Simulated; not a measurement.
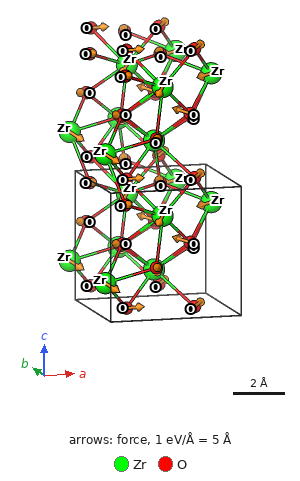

Starting geometry of crystalline ZrO$_{2}$ (a generated structure, set up in Pca2_1) with the computed forces as orange arrows. The picture is a ball-and-stick view of the cell of the calculation, repeated 1 × 2 × 2 with one cell outlined, seen slightly off an axis.

Method: DFT, PBE, plane-wave PAW, default files, scalar-relativistic, frozen cores. Settings: plane-wave cutoff 420 eV; k-point mesh 6 × 6 × 6; occupations fermi dirac; smearing width 0.02 eV; no spin polarisation; potentials kind: paw, frozen_core: stored; atoms relaxed in a fixed cell; force threshold 0.02 eV/Å; at most 60 steps.

### Is this structure relaxed? If not, where do the atoms go?

It isn't relaxed: the largest force vector, on O atoms, is 0.18 eV/Å. The final displacements follow the starting forces only in part (cosine between the two patterns 0.74). The largest moves, 0.11 Å, are those of O atoms. Largest moves by element: O 0.11 Å, Zr 0.04 Å. The lattice vectors keep their values. Some distances before and after: O–Zr 2.281 → 2.378 Å, O–Zr 2.188 → 2.134 Å, O–Zr 2.206 → 2.156 Å, O–Zr 2.171 → 2.141 Å. Among the angles between lasting bonds that change: Zr–O–Zr 109.1° → 113.5°, Zr–O–Zr 126.3° → 122.5°, Zr–O–Zr 101.6° → 99.1°. The space group stays Pca2_1 (No. 29). The energy falls by 59.3 meV per cell of the calculation in 5 geometry steps. Largest force component: 0.14 eV/Å at the start, 0.0024 eV/Å at the end.

The run behind this (12 atoms in its input) took 41 s on 4 threads of Intel Xeon Platinum 8375C (Ice Lake), with a peak memory of 0.91 GiB. Launch command: `dft run input.yaml --threads 4 --pin off --max-ram 8192MiB --backend cpu --events-out ev --progress --plain --runs-dir out`. The host was shared, so the time is rough. The program was a development build.
